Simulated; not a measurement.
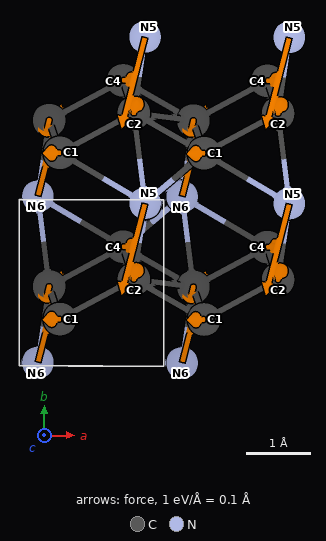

Starting geometry of a crystal of C2N (a generated structure, set up in P-1) (coarse preliminary run) with the computed forces as orange arrows. Style: ball-and-stick. Shown: the cell of the calculation, repeated 2 × 2 × 1 with one cell outlined, along the c axis.

Theory: DFT PBE, scalar-relativistic, plane waves, PAW. Set-up: plane-wave cutoff 420 eV; k-point mesh 8 × 6 × 6; occupations gaussian; smearing width 0.1 eV; no spin polarisation; cell and atoms relaxed; force threshold 0.04 eV/Å; at most 70 steps.

**Is this structure relaxed? If not, where do the atoms go?**

It isn't relaxed: the largest force vector, on N atoms, is 15.42 eV/Å. The final displacements follow the starting forces only in part (cosine between the two patterns 0.58). The energy falls by 31.548 eV per cell of the calculation in 24 accepted moves (29 points after the start). Largest force component: 14 eV/Å at the start, 0.0037 eV/Å at the end. Pressure: 539.85 GPa at the start and 0.03 GPa at the end. The line search rejected the trial steps at points 11, 23 of the run, counted from 0. At 3 points the geometry stayed and the basis and grid were re-selected for the new cell (energy shift of 2.663 eV per cell of the calculation at most each time). The largest moves relative to the cell, 0.88 Å, are those of N atoms. By element the largest moves are N 0.88 Å, C 0.44 Å. The volume changes by +80.7 %, with a 2.328 → 2.634 Å (+13.2 %), b 2.796 → 3.656 Å (+30.7 %), c 3.481 → 4.409 Å (+26.7 %), α 70.4° → 90.9°, β 79.0° → 73.8°, γ 86.5° → 111.1°. Some distances before and after: C–N 1.746 → 3.445 Å, N–N 1.726 → 3.299 Å, C–N 1.587 → 2.899 Å, C–C 2.021 → 3.320 Å. Near contacts open: C–N (1.45 → 2.56 Å). Among the angles between lasting bonds that change: C–C–N 62.9° → 114.7°, C–C–C 72.2° → 113.1°, C–N–C 89.7° → 122.0°. The space group stays P-1 (No. 2).

The PBE cell relaxation behind this (6 atoms in its input) took 2.6 min of wall time on one thread of Arm Neoverse V1, with a peak memory of 0.37 GiB. Command: `dft run input.yaml --threads 1 --pin off --max-ram 2560MiB --backend cpu --events-out ev --progress --plain --runs-dir out`. The host was shared with other jobs. The program was a development build.
